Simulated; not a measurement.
## Electronic structure of SrTiO2 in real space

```cif
data_structure
_symmetry_space_group_name_H-M 'P 1'
_symmetry_Int_Tables_number 1
_cell_length_a 3.3007
_cell_length_b 3.3007
_cell_length_c 13.2252
_cell_angle_alpha 90.000
_cell_angle_beta 90.000
_cell_angle_gamma 120.000
_cell_volume 124.78
loop_
_atom_site_label
_atom_site_type_symbol
_atom_site_fract_x
_atom_site_fract_y
_atom_site_fract_z
_atom_site_occupancy
Sr1 Sr 0.66667 0.33333 0.75000 1
Sr2 Sr 0.33333 0.66667 0.25000 1
Ti1 Ti 0.00000 0.00000 0.00000 1
Ti2 Ti 0.00000 0.00000 0.50000 1
O1 O 0.33333 0.66667 0.43085 1
O2 O 0.33333 0.66667 0.06915 1
O3 O 0.66667 0.33333 0.56915 1
O4 O 0.66667 0.33333 0.93085 1
```

Space group P6₃/mmc; a structure generated by program, which may or may not match a known phase; spin-polarised.

Theory: DFT PBE, scalar-relativistic, plane waves, PAW.

In a PAW calculation such maps are meaningful between the atoms, not at the nuclei.

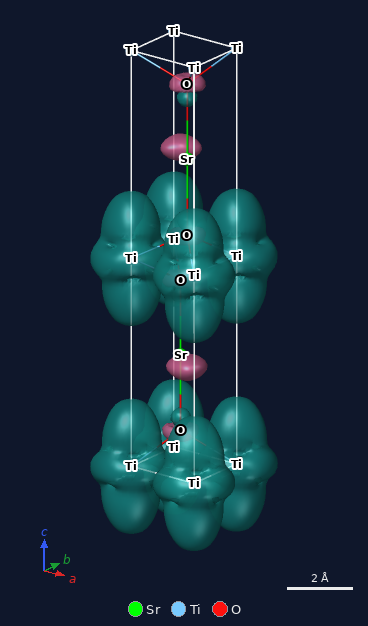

Figure 1. Isosurfaces of the spin density (up minus down) at +0.01 (teal) and −0.01 e/Å³ (pink), seen slightly off an axis. Sticks mark near contacts.

Q: Which atoms carry the moments, and with what signs?

A: The largest spin moments sit on Ti: +0.5 μB (×2) in one cell of 8 atoms: parallel main moments (a ferromagnetic arrangement) in this solution. The cell of the calculation (8 atoms) carries 1.4 μB of net spin moment.

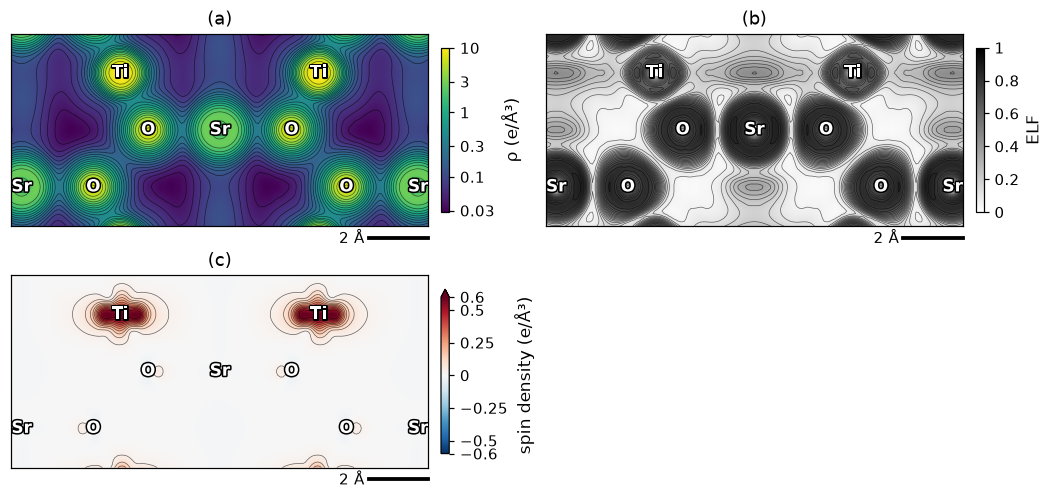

Figure 2. (a) valence charge density (pseudo); (b) electron localisation function; (c) spin density (up minus down) on the (110) plane of the conventional cell.

Q: Interpret the plot.

A: The section cuts through Sr, Ti and O sites. Ti–O (2.11 Å): the density is about 0.48 e/Å³ at the midpoint; the ELF peaks at about 0.85 in the valence shell of O, 0.6 Å from its nucleus, and is about 0.20 at the midpoint: no shared electron pair shows on this line. Sr–O (2.39 Å): ρ is about 0.34 e/Å³ halfway; the ELF peaks at about 0.85 in the valence shell of O, 0.6 Å from its nucleus, and drops to about 0.10 between the two atoms; no localised pair shows between them. Between the atoms the lowest density in this plane is 0.03 e/Å³. The features right at Sr and Ti lie inside the PAW spheres, where the map follows smoothed inner orbitals and isn't to be read closely.

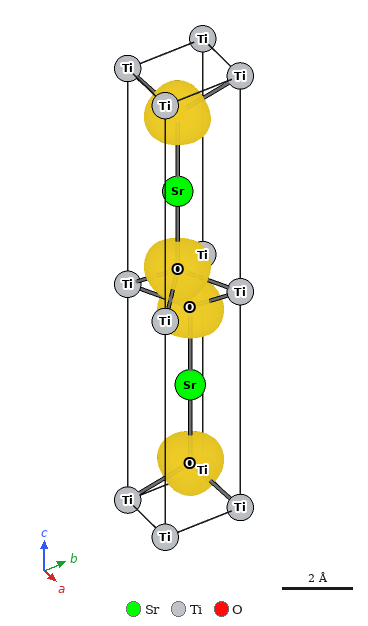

Figure 3. Isosurface of the ELF at 0.6 (yellow), seen at an oblique angle. Only the valence region is drawn (cores and ρ < 0.01 e/Å³ removed). Sticks mark near contacts.

Q: What do the ELF domains correspond to?

A: The ELF exceeds this value in four regions wrapped around O (the valence shell of each), counted in one cell of 8 atoms. Regions shared between cells count once.

Q: Does the calculation give a band gap?

A: It has no gap at the Fermi level in this calculation; for some compounds with open d or f shells that is a failure of the functional, or of the magnetic order tried, and not a property.

The PBE cell relaxation behind this (8 atoms in its input) took 4.9 min of wall time on one thread of Intel Xeon Platinum 8488C (Sapphire Rapids), with a peak memory of 0.79 GiB. Command: `dft run input.yaml --threads 1 --pin off --max-ram 2560MiB --backend cpu --events-out ev --progress --plain --runs-dir out`. The host was shared, and the program was a development build.
